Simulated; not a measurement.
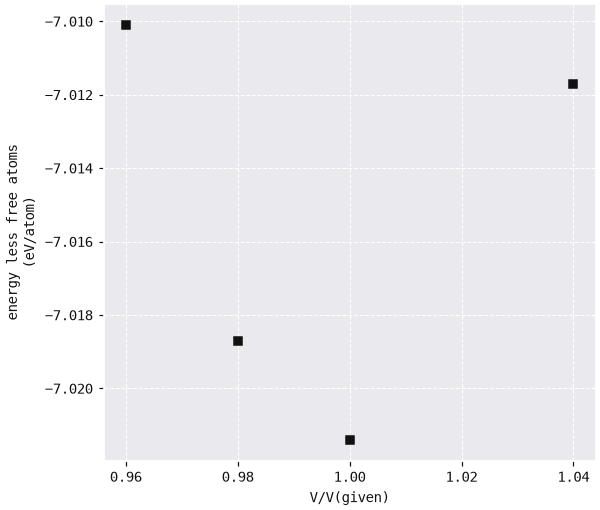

The figure shows the energy less free atoms against V/V(given) for Ni, space group Im-3m (No. 229).

Cell as given: a = 2.426 Å, b = 2.426 Å, c = 2.426 Å, α = 109.47°, β = 109.47°, γ = 109.47°; 1 atom.

How it was computed, with an electronic-structure code: periodic Kohn-Sham DFT of a crystal at fixed atoms, scaled to the stated factor times the given cell, energy less spherical unpolarised free atoms. Level: PBE, collinear spin. The state reached is ferromagnetic.

| setting | value |
| --- | --- |
| method | all-electron LAPW |
| relativity | scalar |
| k mesh | 18×18×18 |
| occupations | Fermi–Dirac |
| smearing width | 0.08 eV |
| basis error target | 0.5 (meV/atom) |
| nucleus | Gaussian |

V(given) is 11.00 Å³/atom.

The point at V/V(given) 1.02 is left out of the plot. What does the calculation give there?

```json
{"V/V(given)": "1.02", "energy less free atoms (eV/atom)": "-7.0189"}
```

Caveats: the moment on Ni can depend on the start.

Timing: 5 timed runs behind this took 38 to 44 s of wall time each (median 38 s), on one thread (processor not recorded). The program was a development build.
